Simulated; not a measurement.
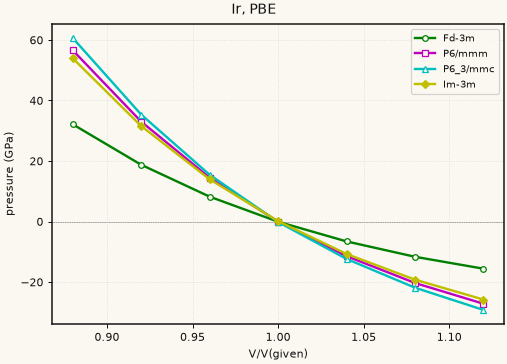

The plot gives the computed pressure against V/V(given), with one curve for each structure, for Ir.

Calculation: plane-wave DFT, scalar-relativistic PAW made under PBE with cores redone for the functional, no dispersion; the given relaxed cell is scaled uniformly, energy at zero smearing counts from the unscaled cell, pressure at the given Fermi-Dirac smearing is positive in compression. Level: PBE, no spin polarisation.

- wave cutoff: 420 eV
- smearing width: 0.1 eV

Settings that differ: Fd-3m: k mesh 11×11×11; P6/mmm: k mesh 9×9×13; P6_3/mmc: k mesh 15×15×4; Im-3m: k mesh 16×16×16; V(given) differs: Fd-3m 21.60 Å³/atom, P6/mmm 14.98 Å³/atom, P6_3/mmc 14.54 Å³/atom, Im-3m 15.06 Å³/atom.

The numbers behind the figure:

Fd-3m:
```
V/V(given)  pressure (GPa)
      0.88           32.13
      0.92           18.75
      0.96            8.21
      1.00           -0.08
      1.04           -6.58
      1.08          -11.66
      1.12          -15.60
```

P6/mmm:
```
V/V(given)  pressure (GPa)
      0.88           56.60
      0.92           33.01
      0.96           14.48
      1.00           -0.06
      1.04          -11.45
      1.08          -20.32
      1.12          -27.18
```

P6_3/mmc:
```
V/V(given)  pressure (GPa)
      0.88           60.66
      0.92           35.33
      0.96           15.44
      1.00           -0.16
      1.04          -12.37
      1.08          -21.88
      1.12          -29.23
```

Im-3m:
```
V/V(given)  pressure (GPa)
      0.88           53.95
      0.92           31.56
      0.96           13.95
      1.00            0.11
      1.04          -10.74
      1.08          -19.22
      1.12          -25.80
```

Cost: 28 timed runs behind this (PBE equation of state) took 2.2 to 15 s of wall time each (median 6.1 s), on one thread of Intel Xeon Platinum 8259CL (Skylake/Cascade Lake). Launch command: `dft run input.yaml --threads 1 --pin off --max-ram 3584MiB --backend cpu --events-out ev --progress --plain --runs-dir out`. The hosts were shared, so the times are rough. The program was a development build.
